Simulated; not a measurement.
System: NiAs-type LiCl, space group P6_3/mmc, 4 atoms in the cell, relaxed with r2SCAN; a = 3.575 Å, c = 6.024 Å (hexagonal axes). Starting point: PBE, built-in PAW set, no spin polarisation, no spin-orbit coupling, 6×6×2 k mesh, 420 eV cutoff, fixed occupations. Many-body step: G0W0 with empty bands 108, screening cutoff 80 eV and frequency treatment contour deformation.

In PBE the smallest gap over these k points is 6.35 eV, with direct gaps of 6.35 eV at Γ, 7.29 eV at A and 7.42 eV at M.

> What does G0W0 give?

Over the k points that were corrected, the smallest gap goes from 6.35 eV in PBE (direct at Γ) to 8.63 eV in G0W0 (direct at Γ), a change of +2.28 eV (+36 %). Counted from the valence top, the lowest empty level moves by +2.28 eV at Γ, +2.38 eV at A and +2.39 eV at M; over the 9 points that were corrected the shifts run from +2.28 to +2.47 eV: a spread of 0.19 eV on a mean of 2.40 eV, so one scissor shift describes this level well. The top filled level also moves against the valence top, by −0.13 eV at L. The quasiparticle weight (renormalisation factor) lies between 0.80 and 0.85 for the top filled and first empty levels.

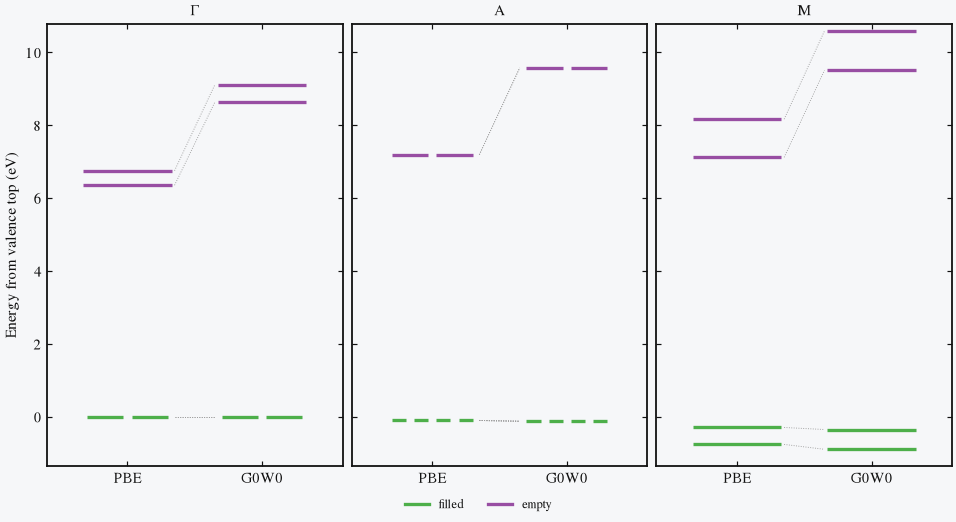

Levels at Γ, A and M in PBE and in G0W0, each set counted from its own valence top. Degenerate partners of corrected states are drawn at the same energy.

| k point | PBE direct gap (eV) | G0W0 direct gap (eV) |
| --- | --- | --- |
| Γ | 6.35 | 8.63 |
| A | 7.29 | 9.70 |
| M | 7.42 | 9.86 |

The k mesh is coarse (spacing up to 0.52 Å⁻¹), so the values aren't converged. The usual form of LiCl is rocksalt. Bands, cutoffs and mesh are finite, so these values aren't at the basis limit.

Run time: the run behind this (4 atoms in its input) took 9.3 s on 2 threads of Intel Xeon 6975P-C (Granite Rapids), with a peak memory of 0.4 GiB. Command: `dft run input.yaml --threads 2 --pin off --max-ram 3686MiB --backend cpu --events-out ev --progress --plain --runs-dir out`. The host was shared, and the program was a development build.
